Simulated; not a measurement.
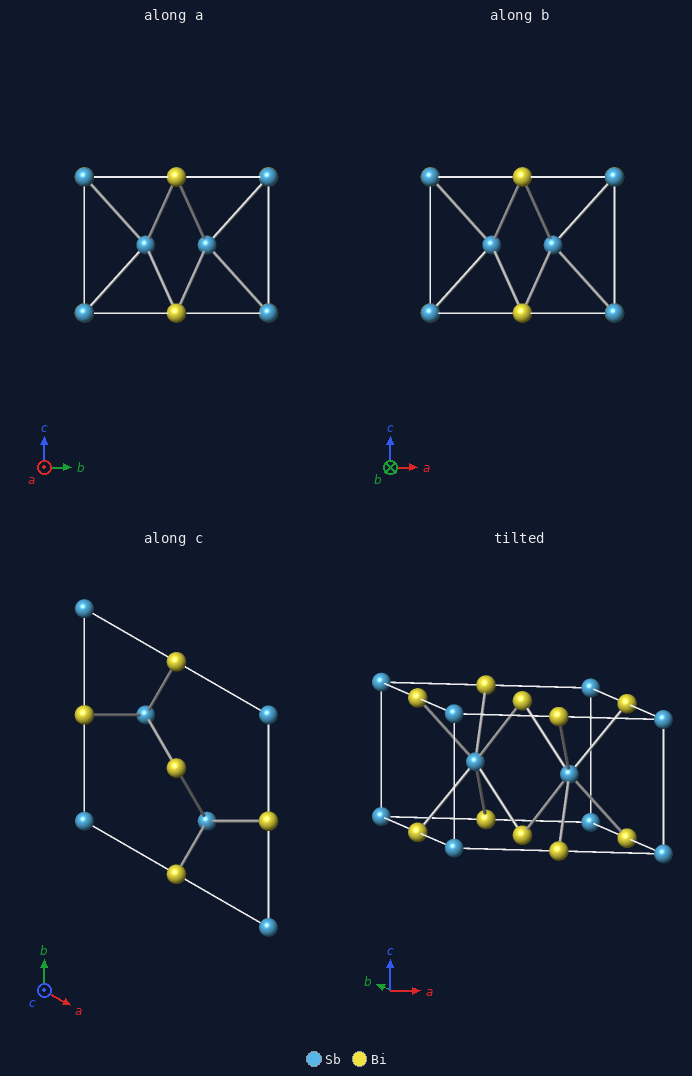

An orthographic ball-and-stick view of the structure, along the a axis, along the b axis, along the c axis and slightly off an axis. The outline marks the conventional unit cell.

Lattice parameters: a = 7.303 Å, b = 7.303 Å, c = 4.677 Å, α = 90.00°, β = 90.00°, γ = 120.00°.

Q: From the views, write a table of Wyckoff sites.

A: Space group P6/mmm (No. 191).
```json
{"atom": "Sb", "site": "1a", "x": "0.0000", "y": "0.0000", "z": "0.0000"}
{"atom": "Sb", "site": "2d", "x": "0.3333", "y": "0.6667", "z": "0.5000"}
{"atom": "Bi", "site": "3f", "x": "0.5000", "y": "0.0000", "z": "0.0000"}
```

It goes back to a textbook structure type filled with these elements (whether it is the usual form wasn't checked). What is shown is the relaxed result from DFT PBE, scalar-relativistic, plane waves, PAW.

The PBE cell relaxation behind this (6 atoms in its input) took 48 s on one thread of Arm Neoverse V2, with a peak memory of 0.62 GiB. The host was shared, so the time is rough. The program was a development build.
